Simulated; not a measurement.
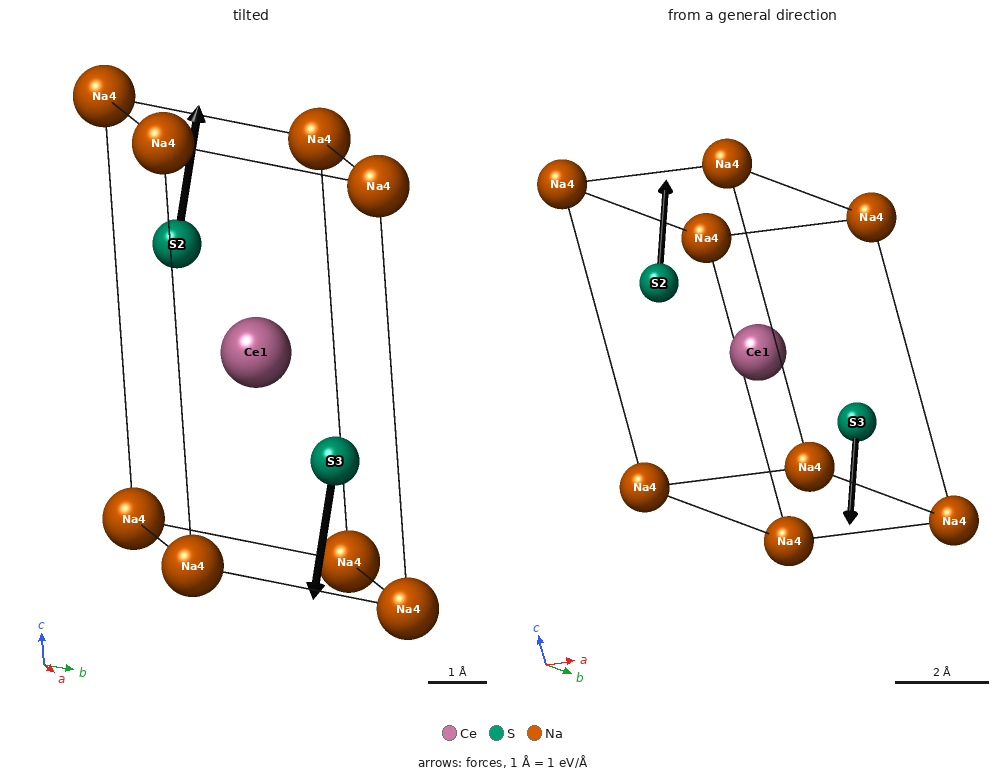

Crystal structure, spheres-only style, seen slightly off an axis and from a general direction. The box is the simulation cell; atoms on or close to its faces, edges and corners are drawn wherever they repeat. The arrows are the computed forces on the atoms.

System: NaCeS2. Computational set-up: DFT, PAW plane waves, PBE, plane waves up to 420 eV, a 6×6×6 k-point grid, Gaussian smearing of 0.19 eV, no spin polarisation (a spin-restricted run, not always the ground state).

**Are the atoms in equilibrium?**

No. The atoms still feel forces of up to about 2.1 eV/Å, far above a usual threshold of 0.01 to 0.03 eV/Å.

**Which atom has the biggest force on it?**

S2 and S3, about 2.1 eV/Å.

About the cell: it is a generated cell, made by putting these elements into a known structure type (the compound may or may not exist in this form), and it is unrelaxed. The program was used for an electronic-structure calculation on it.

The run behind this (4 atoms in its input) needed 18 s of wall time on one thread (processor not recorded). The program was a development build.
